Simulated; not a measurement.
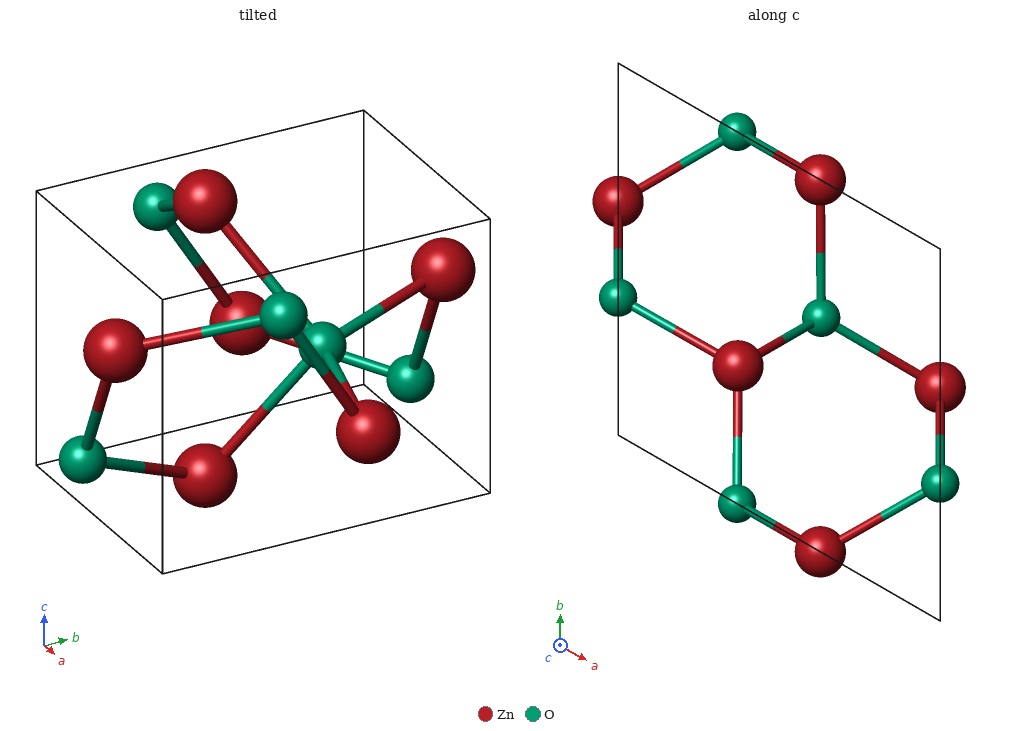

Ball-and-stick drawing of the structure, looking slightly off an axis and along the c axis. Thin lines show the conventional unit cell, with boundary atoms drawn in all their periodic places.

ZnO, space group P3_221 (No. 154), a = 5.157 Å, b = 5.157 Å, c = 3.108 Å, α = 90.00°, β = 90.00°, γ = 120.00°. The structure was taken from a structure type filled with these elements by a generator (whether the compound takes this form wasn't checked). Earlier steps of the study may have refined or changed the cell and positions. It was the input of a calculation with the program.

This one geometry was computed with an electronic-structure code (DFT, plane waves, PAW) at three levels of theory: PBEsol, PBE and r2SCAN.

Q: Which level gives the highest pressure at this volume, and what does that say about its equilibrium volume?

A: Highest: PBE (0.0 GPa), which points to the largest equilibrium volume. Lowest, with the smallest volume: PBEsol (-6.2 GPa) and r2SCAN (-6.0 GPa). Levels within 0.5 GPa of each other can't be told apart.

Q: How does the band gap change with the level of theory?

A: PBEsol: a gap of 0.63 eV, direct; PBE: a gap of 0.72 eV, direct; r2SCAN: a gap of 1.17 eV, direct.

Q: Collect the results in a table.

A:
| level | cutoff (eV) | k-mesh of the run's cell | gap (eV) | pressure (GPa) |
| --- | --- | --- | --- | --- |
| PBEsol | 420 | 6×6×10 | 0.63 | -6.2 |
| PBE | 420 | 6×6×10 | 0.72 | 0.0 |
| r2SCAN | 500 | 6×6×10 | 1.17 | -6.0 |

Gaps are taken on the k-mesh, the band path or extra points of each run.

Wall time of the runs with 6 atoms in the input: PBEsol single point, 2.6 min; PBE single point, 2.6 min; r2SCAN single point, 3.8 min. They ran on one thread of Arm Neoverse V1. Launch command: `dft run input.yaml --threads 1 --pin off --max-ram 2560MiB --backend cpu --events-out ev --progress --plain --runs-dir out`. Each time covers all that its run computed. The hosts were shared, and the program was a development build.
